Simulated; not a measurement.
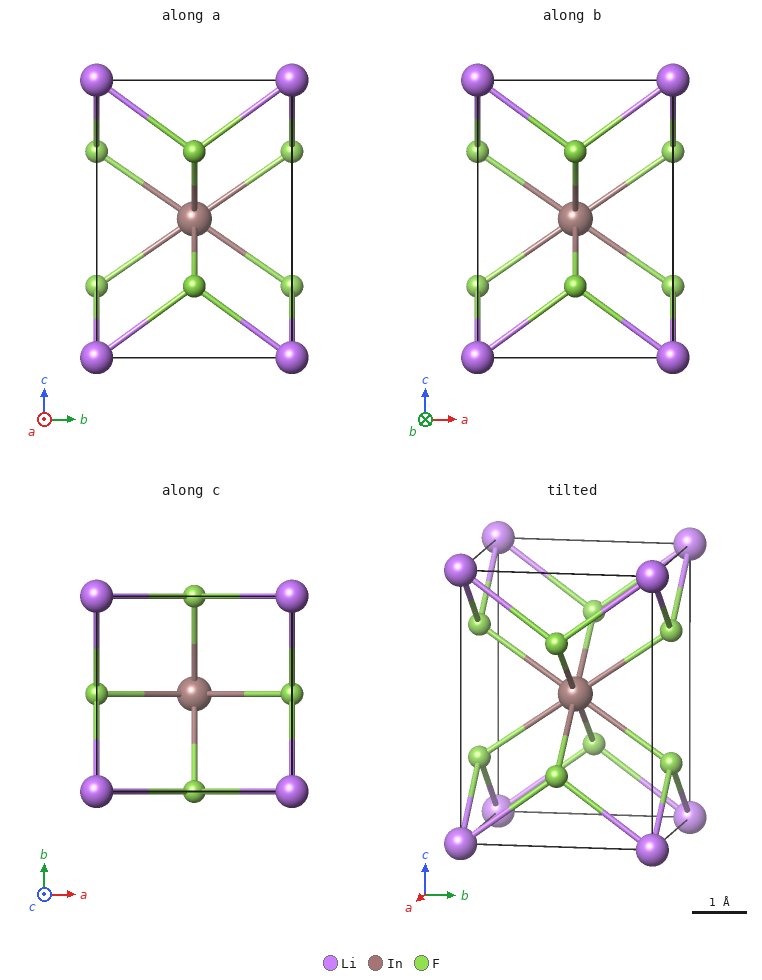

Drawn in the ball-and-stick manner and seen along the a axis, along the b axis, along the c axis and slightly off an axis. The conventional unit cell is outlined; an atom on or near a face, edge or corner is repeated at each equivalent position.

Lattice parameters: a = 3.6588 Å, b = 3.6588 Å, c = 5.1972 Å, α = 90.000°, β = 90.000°, γ = 90.000°.

**Set out the cell and atoms as a CIF with its space group and independent sites, with free fractional coordinates to two decimals.**

```cif
data_structure
_symmetry_space_group_name_H-M 'P 4/m m m'
_symmetry_Int_Tables_number 123
_cell_length_a 3.6588
_cell_length_b 3.6588
_cell_length_c 5.1972
_cell_angle_alpha 90.000
_cell_angle_beta 90.000
_cell_angle_gamma 90.000
_cell_volume 69.57
loop_
_atom_site_label
_atom_site_type_symbol
_atom_site_symmetry_multiplicity
_atom_site_Wyckoff_symbol
_atom_site_fract_x
_atom_site_fract_y
_atom_site_fract_z
_atom_site_occupancy
Li1 Li 1 a 0.00 0.00 0.00 1
In1 In 1 d 0.50 0.50 0.50 1
F1 F 4 i 0.50 0.00 0.74 1
```

Source of the structure: a structure type filled with these elements by a generator (whether the compound takes this form wasn't checked). Earlier steps of the study may have refined or changed the cell and positions. It was run through an electronic-structure code as a DFT input.

Time and hardware: the PBE single point behind this (12 atoms in its input) took 2.3 s (wall time) on 4 threads of Arm Neoverse V2, with a peak memory of 0.53 GiB. The command was `dft run input.yaml --threads 4 --pin off --max-ram 8192MiB --backend cpu --events-out ev --progress --plain --runs-dir out`. The host was shared, so the time is rough. The program was a development build.
